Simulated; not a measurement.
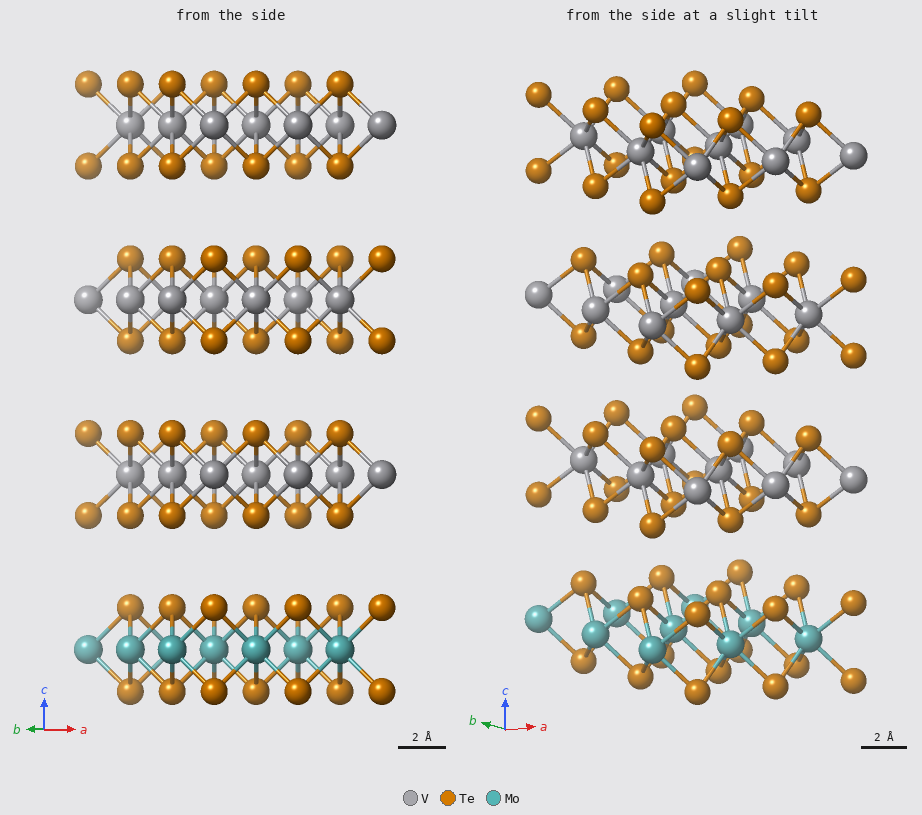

A ball-and-stick picture of a periodic slab, seen from the side and from the side at a slight tilt. The surface normal points up in side views; the vacuum is left out. 3×3 cells are drawn in the plane, with atoms at the edges repeated.

The cell holds 3 V, 8 Te, 1 Mo.

**What do the upper and lower surfaces expose?**

The top face ends in Te, the bottom face in Te.

**What is its extent along the surface normal?**

About 26 Å from the lowest to the highest atom.

**How are the atomic planes stacked?**

Twelve planes: Te / V / Te / Te / V / Te / Te / V / Te / Te / Mo / Te.

The starting point was a structure type filled with these elements by a generator (whether the compound takes this form wasn't checked). The picture shows the end point of a geometry optimisation with DFT PBE, scalar-relativistic, plane waves, PAW.

Cost: the PBE cell relaxation behind this (12 atoms in its input) took 10 min (wall time) on 4 threads of Arm Neoverse V1, with a peak memory of 2.2 GiB. The host was shared with other jobs. The program was a development build.
